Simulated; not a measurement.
## Molecular dynamics of Al$_{16}$HN (part 1 of 3)

The run: molecular dynamics of Al$_{16}$HN (slab, 18 atoms in the cell). Method and program: DFT r2SCAN, scalar-relativistic, plane waves, PAW, no spin polarisation.

The input holds or restrains some coordinates. It belongs to a series of runs on one base structure; here: dynamics from the last frame of the run before.

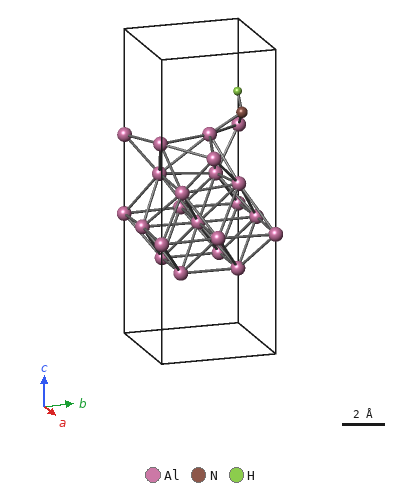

**Figure 1.** The structure as given in the input (ball-and-stick view of the cell of the calculation, with the vacuum cut short, seen slightly off an axis). An atom can appear more than once, as a periodic image.

**Input file**
```yaml
accuracy: low
crystal:
  lattice:
    - [5.727565, 0.0, 0.0]
    - [0.0, 5.727565, 0.0]
    - [0.0, 0.0, 17.075]
  atoms:
    - { symbol: Al, position: [0.25, 0.25, 0.0585652] }
    - { symbol: Al, position: [0.75, 0.25, 0.0585652] }
    - { symbol: Al, position: [0.25, 0.75, 0.0585652] }
    - { symbol: Al, position: [0.75, 0.75, 0.0585652] }
    - { symbol: Al, position: [0.00600883, -0.00179591, 0.1724542] }
    - { symbol: Al, position: [0.49577889, -0.00269828, 0.17806549] }
    - { symbol: Al, position: [-0.00292868, 0.49439009, 0.1751667] }
    - { symbol: Al, position: [0.5058519, 0.48231878, 0.1776026] }
    - { symbol: Al, position: [0.27924408, 0.21720195, 0.30644627] }
    - { symbol: Al, position: [0.75731526, 0.25914009, 0.29159487] }
    - { symbol: Al, position: [0.24706359, 0.72109315, 0.28992437] }
    - { symbol: Al, position: [0.73565346, 0.76298851, 0.30236326] }
    - { symbol: Al, position: [0.11606808, -0.03401606, 0.41246584] }
    - { symbol: Al, position: [0.59142289, 0.12466591, 0.42319771] }
    - { symbol: Al, position: [-0.04414368, 0.47251916, 0.40227895] }
    - { symbol: Al, position: [0.44270616, 0.60282921, 0.42402608] }
    - { symbol: "N", position: [0.40619643, 0.89882657, 0.47553245] }
    - { symbol: H, position: [0.34216029, 0.88174796, 0.5318009] }
basis:
  ecutwfc: 500.0
kpoints:
  mp_grid: { grid: [3, 3, 1] }
hamiltonian:
  xc: r2scan
scf:
  occupations: { method: fermi_dirac, width: 0.15 }
  lower_state_search: "off"
md:
  timestep: 0.75
  n_steps: 110
  ensemble: nvt_langevin
  temperature: 1800.0
  initial_velocities: maxwell_boltzmann
  seed: 567074
  friction: 0.005
  constraints: [{ sites: [0, 1, 2, 3] }]
```

Hardware: 2 threads of AMD EPYC (Zen 3), 16 GiB of memory available, shared host.

Launched with:
```bash
dft run input.yaml --threads 2 --pin off --max-ram 5120MiB --backend cpu --events-out ev --progress --plain --runs-dir out
```

**Output**
```
Warning: md: disabling space-group detection — thermal motion breaks the input geometry's symmetry, so no spatial operation reduces the k-mesh or symmetrises the density; time reversal is kept, so that k and −k are solved as one point where they differ and the mesh holds both, and exact exchange and, on two spinor components, a DFT+U term hold to it where the run has them: on two components no moment then forms, and a state that bears one, which a typed moment (crystal.atoms[].spin; refused beside efield: under a hybrid functional) reaches, can lie lower, under hf by electronvolts; crystal.symmetry.detect: false (a key that needs symmetry detection or time reversal refuses this as the deck is read) with time_reversal: false beside it drops time reversal too
settings of this run that can trade accuracy for cost: accuracy: low. Do not mix this run's numbers with those of runs without the same settings; the input reference describes each key
band count auto-derived: 47 (N_el = 54.0; filled up to band 27; 45 by the electrons, moments and atoms)
Engine: dft, x86_64-unknown-linux-gnu
Pseudopotentials: kind: paw
Pseudopotential: Al, paw, valence charge 3, recommended cutoff 500 eV (meta_gga), Al.paw
Pseudopotential: N, paw, valence charge 5, recommended cutoff 500 eV (meta_gga), N.paw
Pseudopotential: H, paw, valence charge 1, recommended cutoff 500 eV (meta_gga), H.paw
Functional definition: r2SCAN
  parameter k0 = 0.174
  parameter k1 = 0.065
  parameter a1 = 4.9479
  exchange = r2scan_x(k0 = k0, k1 = k1, a1 = a1)
  correlation = r2scan_c
Crystal: 18 atoms, lattice volume = 560.145 Å³
Basis set: ecut = 500 eV, 14227 PW (Γ), exchange–correlation on 135×135×375 points (27 copies of the dense FFT grid, shifted against one another)
Bands: 47, of which v1, the nominal top of the filled ones, is band 27 counted from 1 (26 counted from 0)
Symmetry: 1 space group operations
k-points: 5 of 9 (time reversal used)
Non-local potential: Al, projectors of the file, l = 0: 2, l = 1: 2, l = 2: 1
Non-local potential: N, projectors of the file, l = 0: 2, l = 1: 2, l = 2: 1
Non-local potential: H, projectors of the file, l = 0: 2, l = 1: 1
PAW form: soft (Blöchl's): semilocal exchange-correlation on the pseudo side does not see the compensation charge
PAW frozen core: Al, regenerated for the run's functional (the file was generated under x = pbe(κ = 0.804, μ = 0.2195149727645171), c = pbe(β = 0.06672455060314922))
PAW frozen core: N, regenerated for the run's functional (the file was generated under x = pbe(κ = 0.804, μ = 0.2195149727645171), c = pbe(β = 0.06672455060314922))
PAW one-centre angular grid: Al, 302 points (default); XC on 160 Gauss nodes
PAW one-centre angular grid: N, 302 points (default); XC on 160 Gauss nodes
PAW one-centre angular grid: H, 302 points (default); XC on 160 Gauss nodes
Initial density: superposition of atomic densities (neutral atoms: chi_scale 0, normalization atom), corrected by the library's trained network
Initial wavefunctions: pseudopotential atomic-orbital guess
Functional: x = r2scan, c = r2scan; τ floored in thin density (d = 2e-4 eV/Å³)
SCF iter   1: F=-9043.964471 eV  HF=-9044.630778 eV  |F-HF|=6.66e-1  |Δ(HF+E_count)|=         —  Δρ=3.87e-3  dr2=8.84e-1  dr2_τ=2.03e-1  ethr=1.77e-3  ⟨swp⟩=13.0  Hψ=1770  notcnv=0
preconditioner: auto → LDOS  [metal: Δε(μ)=0.204 eV  Ē_g=7.194 eV  σ=0.150 eV  W_gap=0.33  n_scr=66 (ndim 8)  ℏωp=11.3 eV  f_vac=0.359  D(μ)=4.80/eV (n_scr^D=18)  β→1.0]
SCF iter   2: F=-9044.628910 eV  HF=-9044.712920 eV  |F-HF|=8.40e-2  |Δ(HF+E_count)|=   8.21e-2  Δρ=1.58e-3  dr2=9.84e-2  dr2_τ=3.91e-4  ethr=1.64e-3  ⟨swp⟩=3.6  Hψ=386  notcnv=0
SCF iter   3: F=-9044.707533 eV  HF=-9044.709117 eV  |F-HF|=1.58e-3  |Δ(HF+E_count)|=   3.80e-3  Δρ=5.06e-4  dr2=3.07e-3  dr2_τ=7.44e-5  ethr=1.82e-4  ⟨swp⟩=2.2  Hψ=448  notcnv=0
SCF iter   4: F=-9044.708942 eV  HF=-9044.709266 eV  |F-HF|=3.24e-4  |Δ(HF+E_count)|=   1.49e-4  Δρ=2.44e-4  dr2=4.68e-4  dr2_τ=5.12e-5  ethr=5.69e-6  ⟨swp⟩=2.0  Hψ=393  notcnv=0
SCF iter   5: F=-9044.709201 eV  HF=-9044.709199 eV  |F-HF|=1.74e-6  |Δ(HF+E_count)|=   6.66e-5  Δρ=4.63e-5  dr2=1.07e-5  dr2_τ=2.77e-6  ethr=8.66e-7  ⟨swp⟩=2.0  Hψ=386  notcnv=0
SCF iter   6: F=-9044.709147 eV  HF=-9044.709147 eV  |F-HF|=7.11e-8  |Δ(HF+E_count)|=   5.27e-5  Δρ=1.35e-5  dr2=1.06e-6  dr2_τ=1.32e-7  ethr=1.98e-8  ⟨swp⟩=2.8  Hψ=414  notcnv=0
SCF iter   7: F=-9044.709147 eV  HF=-9044.709147 eV  |F-HF|=5.21e-9  |Δ(HF+E_count)|=   5.96e-7  Δρ=3.36e-6  dr2=7.50e-8  dr2_τ=4.75e-9  ethr=1.96e-9  ⟨swp⟩=2.0  Hψ=392  notcnv=0
SCF iter   8: F=-9044.709147 eV  HF=-9044.709147 eV  |F-HF|=7.66e-9  |Δ(HF+E_count)|=   4.24e-8  Δρ=7.97e-7  dr2=4.42e-9  dr2_τ=8.45e-11  ethr=3.33e-11  ⟨swp⟩=6.0  Hψ=825  notcnv=0
SCF 1 converged in 8 iterations: F = -9044.709147 eV  dr2 = 4.42e-9
  greatest PAW one-centre occupation: 0.803 electrons in one spin orbital (limit 2), on the N atom at site 16 (counted from 0), in its partial waves of l = 0
md step     0: t =     0.00 fs  T =  1800.0 K  F+E_penalty+E_count = -9044.70914722 eV  E_kin = 3.257352 eV  (8 SCF iters)
Initial density: handed on by an earlier stage of this run
Initial wavefunctions: those handed on with the density
iter 1 solved again at ethr=7.02e-6 eV; its pass at ethr=3.10e-3 eV (dr2=3.79e-3 eV) is discarded
SCF iter   1: F=-9044.744702 eV  HF=-9044.746081 eV  |F-HF|=1.38e-3  |Δ(HF+E_count)|=         —  Δρ=7.31e-4  dr2=3.96e-3  dr2_τ=4.97e-3  ethr=7.02e-6  ⟨swp⟩=2.0  Hψ=1311  notcnv=0
preconditioner: auto → LDOS  [metal: Δε(μ)=0.202 eV  Ē_g=7.183 eV  σ=0.150 eV  W_gap=0.32  n_scr=66 (ndim 8)  ℏωp=11.3 eV  f_vac=0.356  D(μ)=4.97/eV (n_scr^D=18)  β→1.0]
SCF iter   2: F=-9044.745675 eV  HF=-9044.746660 eV  |F-HF|=9.85e-4  |Δ(HF+E_count)|=   5.79e-4  Δρ=3.85e-4  dr2=1.35e-3  dr2_τ=6.46e-5  ethr=7.02e-6  ⟨swp⟩=2.2  Hψ=462  notcnv=0
SCF iter   3: F=-9044.746288 eV  HF=-9044.746298 eV  |F-HF|=9.77e-6  |Δ(HF+E_count)|=   3.62e-4  Δρ=6.68e-5  dr2=2.99e-5  dr2_τ=2.68e-6  ethr=2.50e-6  ⟨swp⟩=2.0  Hψ=390  notcnv=0
SCF iter   4: F=-9044.746301 eV  HF=-9044.746301 eV  |F-HF|=5.94e-7  |Δ(HF+E_count)|=   3.66e-6  Δρ=1.30e-5  dr2=1.28e-6  dr2_τ=1.08e-7  ethr=5.54e-8  ⟨swp⟩=3.2  Hψ=448  notcnv=0
SCF iter   5: F=-9044.746244 eV  HF=-9044.746244 eV  |F-HF|=4.36e-8  |Δ(HF+E_count)|=   5.70e-5  Δρ=3.25e-6  dr2=7.66e-8  dr2_τ=2.09e-9  ethr=2.37e-9  ⟨swp⟩=2.0  Hψ=395  notcnv=0
SCF iter   6: F=-9044.746244 eV  HF=-9044.746244 eV  |F-HF|=3.45e-9  |Δ(HF+E_count)|=   9.32e-9  Δρ=9.33e-7  dr2=7.60e-9  dr2_τ=3.78e-10  ethr=3.33e-11  ⟨swp⟩=6.0  Hψ=854  notcnv=0
SCF 2 converged in 6 iterations: F = -9044.746244 eV  dr2 = 7.60e-9
md step     1: t =     0.75 fs  T =  1813.4 K  F+E_penalty+E_count = -9044.74624427 eV  E_kin = 3.281623 eV  (6 SCF iters)
[... from here on the SCF iterations and repeated set-up lines of each step are left out, up to the last step ...]
md step     2: t =     1.50 fs  T =  1832.9 K  F+E_penalty+E_count = -9044.77786442 eV  E_kin = 3.316843 eV  (6 SCF iters)
md step     3: t =     2.25 fs  T =  1793.9 K  F+E_penalty+E_count = -9044.80315276 eV  E_kin = 3.246394 eV  (6 SCF iters)
md step     4: t =     3.00 fs  T =  1783.2 K  F+E_penalty+E_count = -9044.82094802 eV  E_kin = 3.226941 eV  (6 SCF iters)
md step     5: t =     3.75 fs  T =  1857.7 K  F+E_penalty+E_count = -9044.82997474 eV  E_kin = 3.361830 eV  (4 SCF iters)
md step     6: t =     4.50 fs  T =  1865.3 K  F+E_penalty+E_count = -9044.82883400 eV  E_kin = 3.375527 eV  (5 SCF iters)
md step     7: t =     5.25 fs  T =  1819.1 K  F+E_penalty+E_count = -9044.81681167 eV  E_kin = 3.291861 eV  (4 SCF iters)
md step     8: t =     6.00 fs  T =  1769.0 K  F+E_penalty+E_count = -9044.79085291 eV  E_kin = 3.201287 eV  (4 SCF iters)
md step     9: t =     6.75 fs  T =  1812.4 K  F+E_penalty+E_count = -9044.74846446 eV  E_kin = 3.279766 eV  (4 SCF iters)
md step    10: t =     7.50 fs  T =  1798.0 K  F+E_penalty+E_count = -9044.69204003 eV  E_kin = 3.253708 eV  (6 SCF iters)
md step    11: t =     8.25 fs  T =  1777.3 K  F+E_penalty+E_count = -9044.62567454 eV  E_kin = 3.216212 eV  (4 SCF iters)
md step    12: t =     9.00 fs  T =  1835.8 K  F+E_penalty+E_count = -9044.55231356 eV  E_kin = 3.322155 eV  (4 SCF iters)
md step    13: t =     9.75 fs  T =  1747.5 K  F+E_penalty+E_count = -9044.47749441 eV  E_kin = 3.162402 eV  (4 SCF iters)
md step    14: t =    10.50 fs  T =  1669.5 K  F+E_penalty+E_count = -9044.40389697 eV  E_kin = 3.021242 eV  (4 SCF iters)
md step    15: t =    11.25 fs  T =  1638.2 K  F+E_penalty+E_count = -9044.32872276 eV  E_kin = 2.964484 eV  (4 SCF iters)
md step    16: t =    12.00 fs  T =  1610.7 K  F+E_penalty+E_count = -9044.24364682 eV  E_kin = 2.914720 eV  (4 SCF iters)
md step    17: t =    12.75 fs  T =  1541.9 K  F+E_penalty+E_count = -9044.14048747 eV  E_kin = 2.790241 eV  (4 SCF iters)
md step    18: t =    13.50 fs  T =  1450.6 K  F+E_penalty+E_count = -9044.02345068 eV  E_kin = 2.624998 eV  (5 SCF iters)
md step    19: t =    14.25 fs  T =  1390.4 K  F+E_penalty+E_count = -9043.91486778 eV  E_kin = 2.516048 eV  (4 SCF iters)
md step    20: t =    15.00 fs  T =  1415.5 K  F+E_penalty+E_count = -9043.82242665 eV  E_kin = 2.561611 eV  (6 SCF iters)
md step    21: t =    15.75 fs  T =  1406.9 K  F+E_penalty+E_count = -9043.73840204 eV  E_kin = 2.546012 eV  (4 SCF iters)
md step    22: t =    16.50 fs  T =  1270.0 K  F+E_penalty+E_count = -9043.64937410 eV  E_kin = 2.298186 eV  (4 SCF iters)
md step    23: t =    17.25 fs  T =  1215.2 K  F+E_penalty+E_count = -9043.54725072 eV  E_kin = 2.199092 eV  (4 SCF iters)
md step    24: t =    18.00 fs  T =  1200.8 K  F+E_penalty+E_count = -9043.43638941 eV  E_kin = 2.173077 eV  (4 SCF iters)
md step    25: t =    18.75 fs  T =  1144.6 K  F+E_penalty+E_count = -9043.32892995 eV  E_kin = 2.071350 eV  (4 SCF iters)
md step    26: t =    19.50 fs  T =  1005.3 K  F+E_penalty+E_count = -9043.24263002 eV  E_kin = 1.819172 eV  (4 SCF iters)
md step    27: t =    20.25 fs  T =  1004.9 K  F+E_penalty+E_count = -9043.18807844 eV  E_kin = 1.818496 eV  (4 SCF iters)
md step    28: t =    21.00 fs  T =  1077.5 K  F+E_penalty+E_count = -9043.14460734 eV  E_kin = 1.949955 eV  (4 SCF iters)
md step    29: t =    21.75 fs  T =  1065.0 K  F+E_penalty+E_count = -9043.09732211 eV  E_kin = 1.927181 eV  (4 SCF iters)
md step    30: t =    22.50 fs  T =  1063.3 K  F+E_penalty+E_count = -9043.04318414 eV  E_kin = 1.924213 eV  (6 SCF iters)
md step    31: t =    23.25 fs  T =  1002.2 K  F+E_penalty+E_count = -9042.98685287 eV  E_kin = 1.813638 eV  (5 SCF iters)
md step    32: t =    24.00 fs  T =   938.1 K  F+E_penalty+E_count = -9042.94228218 eV  E_kin = 1.697706 eV  (4 SCF iters)
md step    33: t =    24.75 fs  T =   926.7 K  F+E_penalty+E_count = -9042.91751679 eV  E_kin = 1.677015 eV  (4 SCF iters)
md step    34: t =    25.50 fs  T =   966.1 K  F+E_penalty+E_count = -9042.90408848 eV  E_kin = 1.748229 eV  (4 SCF iters)
md step    35: t =    26.25 fs  T =  1001.5 K  F+E_penalty+E_count = -9042.87619823 eV  E_kin = 1.812420 eV  (4 SCF iters)
md step    36: t =    27.00 fs  T =  1012.4 K  F+E_penalty+E_count = -9042.82509076 eV  E_kin = 1.832159 eV  (4 SCF iters)
md step    37: t =    27.75 fs  T =   962.6 K  F+E_penalty+E_count = -9042.76253146 eV  E_kin = 1.742012 eV  (4 SCF iters)
md step    38: t =    28.50 fs  T =   919.3 K  F+E_penalty+E_count = -9042.70737544 eV  E_kin = 1.663575 eV  (4 SCF iters)
md step    39: t =    29.25 fs  T =   885.4 K  F+E_penalty+E_count = -9042.67461678 eV  E_kin = 1.602273 eV  (4 SCF iters)
md step    40: t =    30.00 fs  T =   918.5 K  F+E_penalty+E_count = -9042.66469202 eV  E_kin = 1.662145 eV  (6 SCF iters)
md step    41: t =    30.75 fs  T =   884.5 K  F+E_penalty+E_count = -9042.66785932 eV  E_kin = 1.600648 eV  (4 SCF iters)
md step    42: t =    31.50 fs  T =   909.3 K  F+E_penalty+E_count = -9042.67268682 eV  E_kin = 1.645595 eV  (4 SCF iters)
md step    43: t =    32.25 fs  T =   926.2 K  F+E_penalty+E_count = -9042.66744440 eV  E_kin = 1.676136 eV  (4 SCF iters)
md step    44: t =    33.00 fs  T =   941.1 K  F+E_penalty+E_count = -9042.65444327 eV  E_kin = 1.703022 eV  (4 SCF iters)
md step    45: t =    33.75 fs  T =   930.5 K  F+E_penalty+E_count = -9042.64383183 eV  E_kin = 1.683925 eV  (4 SCF iters)
md step    46: t =    34.50 fs  T =   933.3 K  F+E_penalty+E_count = -9042.64570197 eV  E_kin = 1.688959 eV  (4 SCF iters)
md step    47: t =    35.25 fs  T =   902.8 K  F+E_penalty+E_count = -9042.66259629 eV  E_kin = 1.633680 eV  (4 SCF iters)
md step    48: t =    36.00 fs  T =   910.3 K  F+E_penalty+E_count = -9042.69928546 eV  E_kin = 1.647280 eV  (4 SCF iters)
md step    49: t =    36.75 fs  T =   933.7 K  F+E_penalty+E_count = -9042.75805484 eV  E_kin = 1.689588 eV  (4 SCF iters)
md step    50: t =    37.50 fs  T =   944.7 K  F+E_penalty+E_count = -9042.83346048 eV  E_kin = 1.709521 eV  (6 SCF iters)
md step    51: t =    38.25 fs  T =  1082.1 K  F+E_penalty+E_count = -9042.91469246 eV  E_kin = 1.958184 eV  (4 SCF iters)
```

Time and hardware: the r2SCAN dynamics run behind this (18 atoms in its input) took 22 min of wall time on 2 threads of AMD EPYC 7R43 (Zen 3). The machine was shared with other jobs. The program was a development build.
